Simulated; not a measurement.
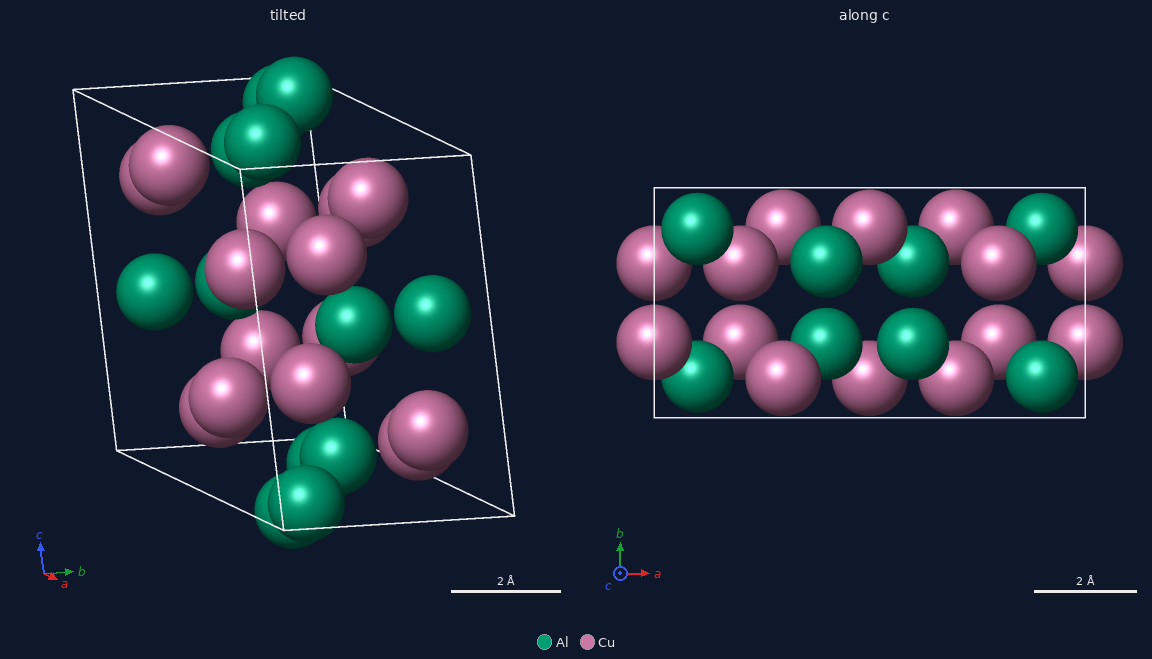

Shown here is a spheres-only view of the crystal, taken slightly off an axis and along the c axis. One conventional unit cell is framed, with atoms on its boundary repeated. Cell: a = 9.06 Å, b = 4.53 Å, c = 6.80 Å, α = 90.00°, β = 110.40°, γ = 90.00°.

The structure comes from a structure type filled with these elements by a generator (whether the compound takes this form wasn't checked). Earlier steps of the study, as a rule a relaxation of our own, may have changed the cell and positions, so they can lie some per cent off the listed ones. It was the input of a calculation with the program.

Question: What is this?

Answer: The material is Al₂Cu₃. It is base-centred monoclinic, space group C2/c (No. 15). Cell content 8 Al, 12 Cu; Z = 4. Al bonds to nine Cu and three Al in a distorted anticuboctahedral arrangement (about 2.6 to 2.7 Å to Cu, 2.6 to 2.7 Å to Al). The Cu atoms are each bonded to six Al and six Cu in an anticuboctahedral arrangement (about 2.6 to 2.7 Å to Al, 2.6 to 2.7 Å to Cu).

Electronic-structure method: DFT PBE, scalar-relativistic, plane waves, PAW. Parameters: plane waves to 420 eV, k-points about 0.16 Å⁻¹ apart, Gaussian smearing of 0.1 eV, no spin polarisation.

Question: Is the electronic structure metallic or gapped?

Answer: No gap: in this calculation bands cross the Fermi level.

Question: How are the electrons shared out in a Bader analysis?

Answer: Al +0.99 e; Cu -0.72 to -0.63 e.

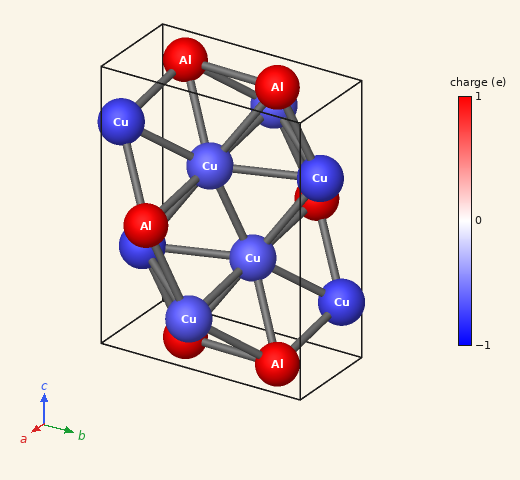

The atoms coloured by those charges. The run's cell of 10 atoms is drawn in a reduced setting, so axes and origin can differ from the first picture.

Question: Is this an equilibrium geometry for the method given?

Answer: Yes. All forces vanish to within 0.01 eV/Å. The pressure is 0.0 GPa, close to zero.

Cost: the PBE single point behind this (10 atoms in its input) needed 2.2 min on 4 threads of Intel Xeon Platinum 8259CL (Skylake/Cascade Lake), with a peak memory of 2.4 GiB. Launch command: `dft run input.yaml --threads 4 --pin off --max-ram 8192MiB --backend cpu --events-out ev --progress --plain --runs-dir out`. The host was shared with other jobs. The program was a development build.
